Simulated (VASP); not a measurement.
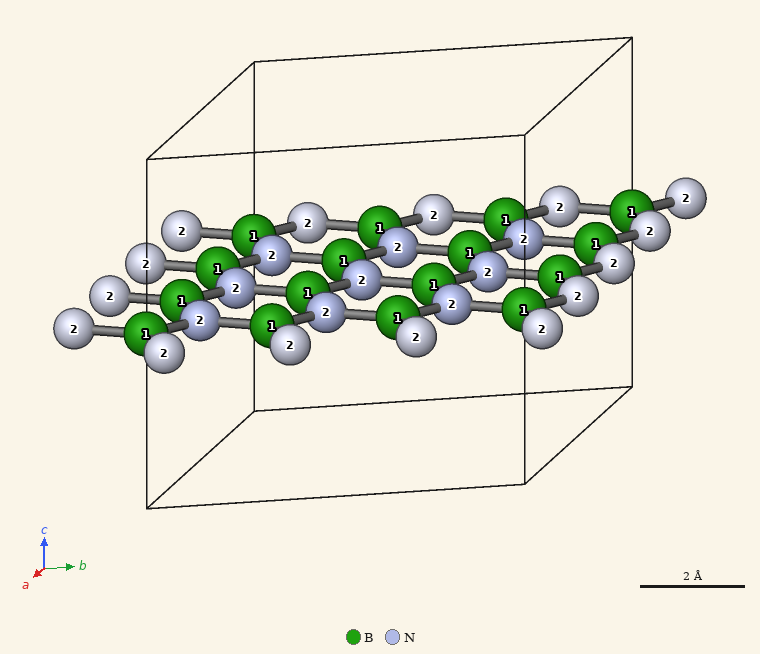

Fig. 1: The structure as given in the input (ball-and-stick view of the 3 × 3 repeat of the cell, with the vacuum cut short, seen slightly off an axis; neighbours outside the cell are drawn fainter; atoms are numbered from 1 in the order of the input). Near neighbours in the crystal (not all of them lie inside the picture): B has 3 N at 1.45 Å; N has 3 B at 1.45 Å.

BN: geometry relaxation

System: BN (2 atoms in the cell).
Method: Kohn-Sham DFT of a periodic cell, BEEF-vdW, VASP PAW PBE potentials, recommended, no spin polarisation (VASP 6.6.1).

### INCAR
```
  PREC = Accurate
  ENCUT = 520
  EDIFF = 1E-6
  ISMEAR = 0
  SIGMA = 0.05
  LREAL = False
  LASPH = True
  NELM = 60
  ALGO = Normal
  ISIF = 2
  LWAVE = False
  LCHARG = False
  LDIPOL = True
  IDIPOL = 3
  DIPOL = 0.5 0.5 0.314
  GGA = BF
  LUSE_VDW = True
  ZAB_VDW = -1.8867
  IBRION = 2
  NSW = 60
  EDIFFG = -0.02
```

### KPOINTS
```
Automatic mesh
0
Gamma
  12 12 1
```

### POSCAR
```
BN
1.0
    2.5120600000     -0.0042300000      0.0000000000
   -1.2523700000      2.1776200000      0.0000000000
    0.0000000000      0.0000000000     23.9016000000
B N
1 1
Selective dynamics
Direct
    0.9940400000      0.9945700000      0.3137900000  F F F
    0.6607100000      0.3279100000      0.3137900000  T T T
```

Run on 1 thread of Intel Xeon @ 2.50GHz (Skylake/Cascade Lake), 176 GiB of memory available, shared host.

Run as:
```bash
cat potpaw_PBE.64/B/POTCAR potpaw_PBE.64/N/POTCAR > POTCAR
mpirun -np 1 vasp_std > vasp.out
```

### OSZICAR
```
N       E                     dE             d eps       ncg     rms          rms(c)
DAV:   1     0.688254830224E+02    0.68825E+02   -0.33113E+03   720   0.704E+02
DAV:   2    -0.105080532016E+02   -0.79334E+02   -0.64536E+02   984   0.136E+02
DAV:   3    -0.172184089780E+02   -0.67104E+01   -0.65964E+01   952   0.640E+01
DAV:   4    -0.172926791913E+02   -0.74270E-01   -0.74270E-01  1128   0.628E+00
DAV:   5    -0.172928699830E+02   -0.19079E-03   -0.19079E-03  1088   0.201E-01    0.839E+00
DAV:   6    -0.155677492826E+02    0.17251E+01   -0.69109E+00  1144   0.183E+01    0.376E+00
DAV:   7    -0.153987171143E+02    0.16903E+00   -0.24267E-01  1288   0.417E+00    0.232E+00
DAV:   8    -0.153027492929E+02    0.95968E-01   -0.30762E-01  1240   0.390E+00    0.287E-01
DAV:   9    -0.152960175452E+02    0.67317E-02   -0.34093E-03   960   0.591E-01    0.161E-01
DAV:  10    -0.152871455616E+02    0.88720E-02   -0.35851E-03  1104   0.519E-01    0.615E-02
DAV:  11    -0.152837557647E+02    0.33898E-02   -0.19865E-03  1096   0.379E-01    0.342E-02
DAV:  12    -0.152830578635E+02    0.69790E-03   -0.40629E-04   992   0.918E-02    0.237E-02
DAV:  13    -0.152840589286E+02   -0.10011E-02   -0.34929E-04   880   0.110E-01    0.984E-03
DAV:  14    -0.152844573034E+02   -0.39837E-03   -0.83630E-05  1072   0.441E-02    0.738E-03
DAV:  15    -0.152850336131E+02   -0.57631E-03   -0.39854E-04   896   0.720E-02    0.535E-03
DAV:  16    -0.152850483711E+02   -0.14758E-04   -0.35132E-06   984   0.132E-02    0.181E-03
DAV:  17    -0.152850986406E+02   -0.50270E-04   -0.10498E-05   872   0.152E-02    0.180E-03
DAV:  18    -0.152851059290E+02   -0.72883E-05   -0.59280E-07  1040   0.516E-03    0.517E-04
DAV:  19    -0.152851123056E+02   -0.63766E-05   -0.27263E-07   904   0.245E-03    0.310E-04
DAV:  20    -0.152851128228E+02   -0.51718E-06   -0.51938E-08  1136   0.935E-04
   1 F= -.15285113E+02 E0= -.15285113E+02  d E =-.152851E+02
```

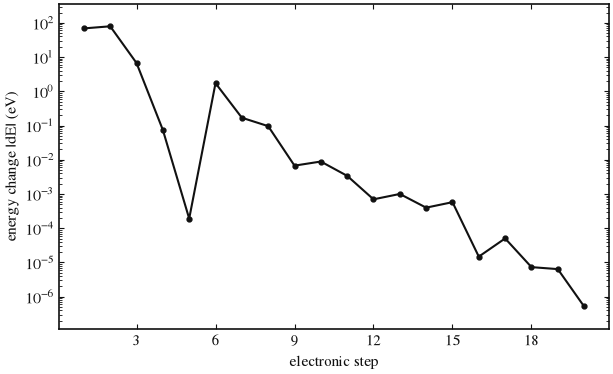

Fig. 2: Convergence of the self-consistent field: energy change |dE| against the electronic step. It takes 20 electronic steps. The density is held fixed in the first few steps, and dE rises again when its update begins.

### Parts of OUTCAR
```
PREC = Accurate
   ENCUT = 520
   EDIFF = 1E-6
   ISMEAR = 0
   LREAL = False
   LASPH = True
   NELM = 60
   ISIF = 2
   GGA = BF
   IBRION = 2
   NSW = 60
   EDIFFG = -0.02

 ion  position               nearest neighbor table
   1  0.994  0.995  0.314-   2 1.45   2 1.45   2 1.45
   2  0.661  0.328  0.314-   1 1.45   1 1.45   1 1.45

  LATTYP: Found a hexagonal cell.
 ALAT       =     2.5120635614
 C/A-ratio  =     9.5147274007

  Lattice vectors:

 A1 = (   2.5120600000,  -0.0042300000,   0.0000000000)
 A2 = (  -1.2523700000,   2.1776200000,   0.0000000000)
 A3 = (   0.0000000000,   0.0000000000,  23.9016000000)

Analysis of symmetry for initial positions (statically):
=====================================================================
 Subroutine PRICEL returns:
 Original cell was already a primitive cell.

 Routine SETGRP: Setting up the symmetry group for a
 hexagonal supercell.

 Subroutine GETGRP returns: Found  4 space group operations
 (whereof  1 operations were pure point group operations)
 out of a pool of 24 trial point group operations.

The static configuration has the point symmetry C_1 .
 The point group associated with its full space group is C_2v.

Analysis of symmetry for dynamics (positions and initial velocities):
=====================================================================
 Subroutine PRICEL returns:
 Original cell was already a primitive cell.

 Routine SETGRP: Setting up the symmetry group for a
 hexagonal supercell.

 Subroutine GETGRP returns: Found  4 space group operations
 (whereof  1 operations were pure point group operations)
 out of a pool of 24 trial point group operations.

The dynamic configuration has the point symmetry C_1 .
 The point group associated with its full space group is C_2v.

Analysis of constrained symmetry for selective dynamics:
=====================================================================
 Subroutine PRICEL returns:
 Original cell was already a primitive cell.

 Routine SETGRP: Setting up the symmetry group for a
 hexagonal supercell.

 Subroutine GETGRP returns: Found  4 space group operations
 (whereof  1 operations were pure point group operations)
 out of a pool of 24 trial point group operations.

The constrained configuration has the point symmetry C_1 .
 The point group associated with its full space group is C_2v.

 Subroutine INISYM returns: Found  4 space group operations
 (whereof  1 operations are pure point group operations),
 and found     1 'primitive' translations

----------------------------------------------------------------------------------------

                                     Primitive cell

  volume of cell :     130.6226

  direct lattice vectors                    reciprocal lattice vectors
     2.512060000 -0.004230000  0.000000000     0.398465543  0.229161329  0.000000000
    -1.252370000  2.177620000  0.000000000     0.000774014  0.459662086  0.000000000
     0.000000000  0.000000000 23.901600000     0.000000000  0.000000000  0.041838203

  length of vectors
     2.512063561  2.512062794 23.901600000     0.459662598  0.459662738  0.041838203

  position of ions in fractional coordinates (direct lattice)
     0.994040000  0.994570000  0.313790000
     0.660710000  0.327910000  0.313790000

  ion indices of the primitive-cell ions
   primitive index   ion index
                 1           1
                 2           2

----------------------------------------------------------------------------------------

 KPOINTS: Automatic mesh

Automatic generation of k-mesh.
 Grid dimensions read from file:
 generate k-points for:   12   12    1

 Generating k-lattice:

  Cartesian coordinates                     Fractional coordinates (reciprocal lattice)
     0.033205462  0.019096777  0.000000000     0.083333333  0.000000000  0.000000000
     0.000064501  0.038305174  0.000000000    -0.000000000  0.083333333  0.000000000
     0.000000000  0.000000000  0.041838203     0.000000000  0.000000000  1.000000000

  Length of vectors
     0.038305216  0.038305228  0.041838203

  Shift w.r.t. Gamma in fractional coordinates (k-lattice)
     0.000000000  0.000000000  0.000000000

 Subroutine IBZKPT returns following result:
 ===========================================

 Found     43 irreducible k-points:

 Following reciprocal coordinates:
            Coordinates               Weight
  0.000000  0.000000  0.000000      1.000000
  0.083333 -0.000000  0.000000      4.000000
 -0.000000  0.083333  0.000000      2.000000
  0.166667  0.000000  0.000000      4.000000
 -0.000000  0.166667  0.000000      2.000000
  0.250000  0.000000  0.000000      4.000000
  0.000000  0.250000  0.000000      2.000000
  0.333333 -0.000000  0.000000      4.000000
  0.000000  0.333333  0.000000      2.000000
  0.416667 -0.000000  0.000000      4.000000
  0.000000  0.416667  0.000000      2.000000
  0.500000  0.000000  0.000000      2.000000
  0.000000  0.500000  0.000000      1.000000
  0.083333  0.083333  0.000000      4.000000
 -0.166667  0.083333  0.000000      2.000000
  0.166667  0.083333  0.000000      4.000000
 -0.083333  0.250000  0.000000      4.000000
 -0.250000  0.166667  0.000000      4.000000
  0.250000  0.083333  0.000000      4.000000
 -0.083333  0.333333  0.000000      4.000000
 -0.333333  0.250000  0.000000      4.000000
  0.333333  0.083333  0.000000      4.000000
 -0.083333  0.416667  0.000000      4.000000
 -0.416667  0.333333  0.000000      4.000000
 [... further k-points ...]
   k-points           NKPTS =     43   k-points in BZ     NKDIM =     43   number of bands    NBANDS=      8
   number of dos      NEDOS =    301   number of ions     NIONS =      2
   total plane-waves  NPLWV =  72000
   dimension x,y,z NGX =    20 NGY =   20 NGZ =  180
   dimension x,y,z NGXF=    40 NGYF=   40 NGZF=  360
   ions per type =               1   1
   NGX,Y,Z   is equivalent  to a cutoff of  13.24, 13.24, 12.52 a.u.
   NGXF,Y,Z  is equivalent  to a cutoff of  26.47, 26.47, 25.04 a.u.
 SYSTEM =  unknown system
   PREC   = accura    normal or accurate (medium, high low for compatibility)
   ISTART =      0    job   : 0-new  1-cont  2-samecut
   ICHARG =      2    charge: 1-file 2-atom 10-const
   ISPIN  =      1    spin polarized calculation?
   LNONCOLLINEAR =      F non collinear calculations
   LSORBIT =      F    spin-orbit coupling
   LASPH  =      T    aspherical Exc in radial PAW
   ENCUT  =  520.0 eV  38.22 Ry    6.18 a.u.   4.67  4.67 44.44*2*pi/ulx,y,z
   NELM   =     60;   NELMIN=  2; NELMDL= -5     # of ELM steps
   EDIFF  = 0.1E-05   stopping-criterion for ELM
   LREAL  =      F    real-space projection
   EDIFFG = -.2E-01   stopping-criterion for IOM
   NSW    =     60    number of steps for IOM
   IBRION =      2    ionic relax: 0-MD 1-quasi-New 2-CG
   NFREE  =      1    steps in history (QN), initial steepest desc. (CG)
   ISIF   =      2    stress and relaxation
   ISYM   =      2    0-nonsym 1-usesym 2-fastsym
   POTIM  = 0.5000    time-step for ionic-motion
   TEBEG  =    0.0;   TEEND  =   0.0 temperature during run
   PSTRESS=    0.0 pullay stress
   NELECT =       8.0000    total number of electrons
   NUPDOWN=      -1.0000    fix difference up-down
   EMIN   =  10.00;   EMAX   =-10.00  energy-range for DOS
   EFERMI =   0.00;   METHOD = LEGACY
   ISMEAR =     0;   SIGMA  =   0.05  broadening in eV -4-tet -1-fermi 0-gaus
   EFERMI_NEDOS =   21; number of points for ismear=-14 and -15
   IALGO  =     38    algorithm
   IMIX   =      4    mixing-type and parameters
     AMIX     =   0.40;   BMIX     =  1.00
     AMIX_MAG =   1.60;   BMIX_MAG =  1.00
  volume/ion in A,a.u.               =      65.31       440.74
  Fermi-wavevector in a.u.,A,eV,Ry     =   0.645306  1.219451  5.665728  0.416419
  Thomas-Fermi vector in A             =   1.712918
   LORBIT       =      0    0 simple, 1 ext, 2 COOP (PROOUT), +10 PAW based schemes
   GGA     = BF    functional components
   LHFCALC =     F    Hartree Fock is set to
   AEXX    =    0.0000 exact exchange contribution
   IVDW_NL    =     1    kernel type
   BPARAM     = 6.3000
   IVDW    =     0    specifies the selected vdW correction
   LEPSILON=     F    determine dielectric tensor
   LRPA    =     F    only Hartree local field effects (RPA)
 conjugate gradient relaxation of ions
 non-spin polarized calculation
 Gauss-broadening in eV      SIGMA  =   0.05
  energy-cutoff  :      520.00
  volume of cell :      130.62
 maximum number of plane-waves:      3557
   NGX =  9   NGY =  9   NGZ = 89

 dipolmoment           0.000000      0.000000      0.000001 electrons x Angstroem

 number of electron       7.9999999 magnetization

 dipolmoment           0.000000      0.000000     -0.000000 electrons x Angstroem

 Free energy of the ion-electron system (eV)
  ---------------------------------------------------
  ext. energy  EPLUGINS =         0.00000000
  ---------------------------------------------------
  free energy    TOTEN  =       -15.28511282 eV

  energy without entropy =      -15.28511282  energy(sigma->0) =      -15.28511282

 E-fermi :  -4.7078     XC(G=0):  -1.9701     alpha+bet : -1.5149

 val. band max:       -4.9254857661   @ k =   0.3333   0.3333   0.0000
 cond. band min:      -0.6941346322   @ k =   0.0000   0.0000   0.0000
 fundamental gap:      4.2313511339
 Fermi energy:        -4.7077873016

 k-point     1 :       0.0000    0.0000    0.0000
  band No.  band energies     occupation
      1     -22.6014      2.00000
      2     -10.0331      2.00000
      3      -6.3244      2.00000
      4      -6.3241      2.00000
      5      -0.6941      0.00000
      6       0.3220      0.00000
      7       1.1438      0.00000
      8       1.6022      0.00000

 k-point     2 :       0.0833   -0.0000    0.0000
  band No.  band energies     occupation
      1     -22.4696      2.00000
      2      -9.8562      2.00000
      3      -6.8770      2.00000
      4      -6.5750      2.00000
      5      -0.4652      0.00000
      6       0.5290      0.00000
      7       1.3647      0.00000
      8       1.8195      0.00000

 k-point     3 :      -0.0000    0.0833    0.0000
  band No.  band energies     occupation
      1     -22.4696      2.00000
      2      -9.8562      2.00000
      3      -6.8772      2.00000
      4      -6.5748      2.00000
      5      -0.4652      0.00000
      6       0.5290      0.00000
      7       1.3647      0.00000
      8       1.8195      0.00000

 k-point     4 :       0.1667    0.0000    0.0000
  band No.  band energies     occupation
      1     -22.0822      2.00000
      2      -9.3340      2.00000
      3      -8.2696      2.00000
      4      -7.1872      2.00000
      5       0.1965      0.00000
      6       1.1378      0.00000
      7       2.0267      0.00000
      8       2.4678      0.00000

 k-point     5 :      -0.0000    0.1667    0.0000
  band No.  band energies     occupation
      1     -22.0822      2.00000
      2      -9.3340      2.00000
      3      -8.2698      2.00000
      4      -7.1870      2.00000
      5       0.1965      0.00000
      6       1.1378      0.00000
      7       2.0267      0.00000
      8       2.4678      0.00000

 [... the levels of 18 k-points are left out ...]

 k-point    24 :      -0.4167    0.3333    0.0000
  band No.  band energies     occupation
      1     -20.2219      2.00000
      2     -12.4998      2.00000
      3      -9.1206      2.00000
      4      -6.7511      2.00000
      5       1.4017      0.00000
      6       3.7243      0.00000
      7       5.0728      0.00000
      8       5.7395      0.00000

 [... further k-points ...]

------------------------ aborting loop because EDIFF is reached ----------------------------------------

 vacuum level on the upper side and lower side of the slab       (xc-potential included)        -0.008        -0.008

  FORCE on cell =-STRESS in cart. coord.  units (eV):
  Direction    XX          YY          ZZ          XY          YZ          ZX
  --------------------------------------------------------------------------------------
  -------------------------------------------------------------------------------------
  Total       -0.0037609     -0.0035444     -0.0210428      0.0000004      0.0000000      0.0000000
  in kB       -0.0461299     -0.0434748     -0.2581045      0.0000045      0.0000000      0.0000000
  external PRESSURE =      -0.1159030 kB  Pullay stress =       0.0000000 kB

 VOLUME and BASIS-vectors are now :
 -----------------------------------------------------------------------------
  energy-cutoff  :      520.00
  volume of cell :      130.62
      direct lattice vectors                 reciprocal lattice vectors
     2.512060000 -0.004230000  0.000000000     0.398465543  0.229161329  0.000000000
    -1.252370000  2.177620000  0.000000000     0.000774014  0.459662086  0.000000000
     0.000000000  0.000000000 23.901600000     0.000000000  0.000000000  0.041838203

 POSITION                                       TOTAL-FORCE (eV/Angst)
 -----------------------------------------------------------------------------------
      1.25152      2.16159      7.50008         0.000001      0.000566      0.000000
      1.24908      0.71127      7.50008        -0.000001     -0.000566      0.000000
 -----------------------------------------------------------------------------------
    total drift:                                0.000093      0.000047      0.000005

  FREE ENERGIE OF THE ION-ELECTRON SYSTEM (eV)
  ---------------------------------------------------
  free  energy   TOTEN  =       -15.2851128228 eV

  energy  without entropy=      -15.2851128228  energy(sigma->0) =      -15.28511282

Total vdW correction in eV:      1.3709474

 reached required accuracy - stopping structural energy minimisation

 vacuum level on the upper side and lower side of the slab         1.113         1.113
```

### CONTCAR
```
BN
   1.00000000000000
     2.5120600000000000   -0.0042300000000000    0.0000000000000000
    -1.2523700000000000    2.1776200000000001    0.0000000000000000
     0.0000000000000000    0.0000000000000000   23.9015999999999984
  B               N
     1     1
Selective dynamics
Direct
     0.9940399999999983    0.9945700000000031    0.3137899999999973   F   F   F
     0.6607100000000017    0.3279100000000028    0.3137899999999973   T   T   T

  0.00000000E+00  0.00000000E+00  0.00000000E+00
  0.00000000E+00  0.00000000E+00  0.00000000E+00
```

### Results in brief

```csv
quantity,value
outcome,converged
electrons treated,8
free energy,−15.2851 eV
Fermi energy,−4.708 eV
gap on the k-point mesh,4.23 eV
final volume,130.62 Å³
"largest force (length of the vector), held atoms and coordinates included",0.001 eV/Å
wall time,5.6 min
peak memory,0.64 GiB
```
